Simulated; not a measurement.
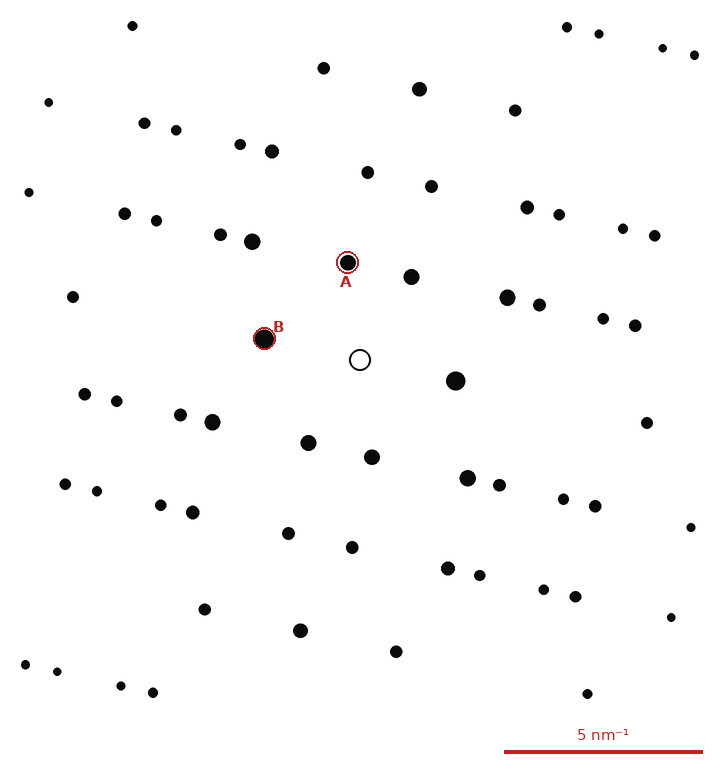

Computed electron diffraction pattern, 200 kV, single scattering only, B = 0.5 Å². Two individuals of a reflection twin are superposed (a geometric construction: whether this twin forms is not tested). Crystal: In, space group Fd-3m (No. 227), a = 7.00 Å, zone axis [110]. Structure: coordinates from a relaxation with DFT, BLYP, plane waves (420 eV) with PAW, scalar-relativistic; the starting structure was generated, so it need not be a known form of this composition.

In the first individual spot A is -1 1 -1 and spot B is -1 1 1.

On which plane is the crystal twinned?

(1-1-1). The spot positions of the combined pattern are mirror-symmetric about the row through 1 -1 -1 (d = 4.039 Å), which both individuals share, while a single individual has only symmetry 2mm without that mirror line. Friedel's law adds the mirror line at right angles, so a twin on (1-12) would give the same picture; the more widely spaced plane was used.

Which other reflections coincide?

Off the common row, 2 -2 4, 3 -3 3, 1 -1 5 and their kin fall on spots of the second individual; about 36 % of the first individual's visible spots are shared.

Time and hardware: the BLYP relaxation behind this (2 atoms in its input) took 5.6 s (wall time) on 2 threads (processor not recorded). The program was a development build.
